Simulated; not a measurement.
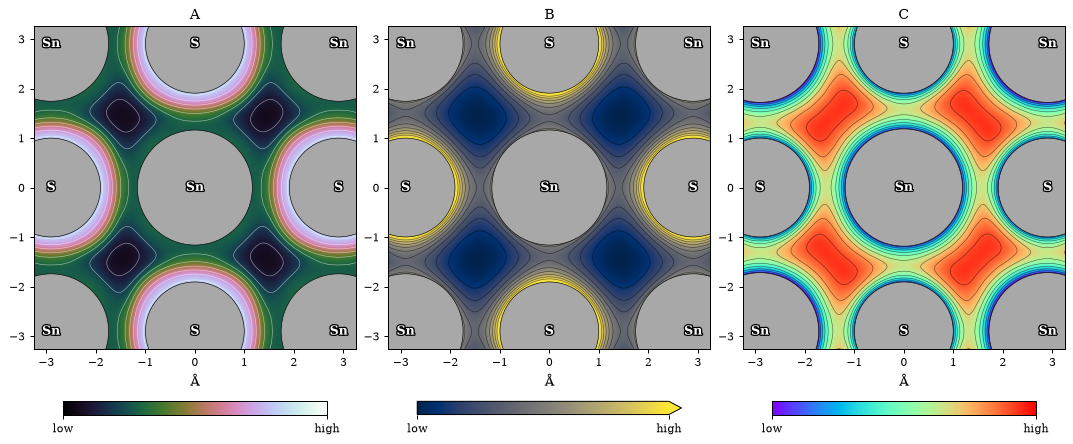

SnS: 3 fields on the (001) plane of the conventional cell, with unlabelled colour scales. Grey discs cover the atomic cores.

Space group Fm-3m; started from the rocksalt prototype, which need not be the ambient phase.

Computed with DFT, HSE06, plane waves, PAW.

Which field does each panel show? The fields are: electron localisation function, electrostatic potential energy of an electron and valence pseudo-density.

Answer. Panel A: electron localisation function. Panel B: valence pseudo-density. Panel C: electrostatic potential energy of an electron (low next to the atoms, rising into the space between them). From the grid: Sn–S (2.90 Å): ρ at the midpoint is about 0.24 e/Å³; the ELF peaks at about 0.85 in the valence shell of S, 0.8 Å from its nucleus, and drops to about 0.25 between the two atoms.

Run time: the HSE06 single point behind this (2 atoms in its input) took 5.3 s of wall time on 4 threads of Arm Neoverse V2, with a peak memory of 0.64 GiB. The host was shared with other jobs. The program was a development build.
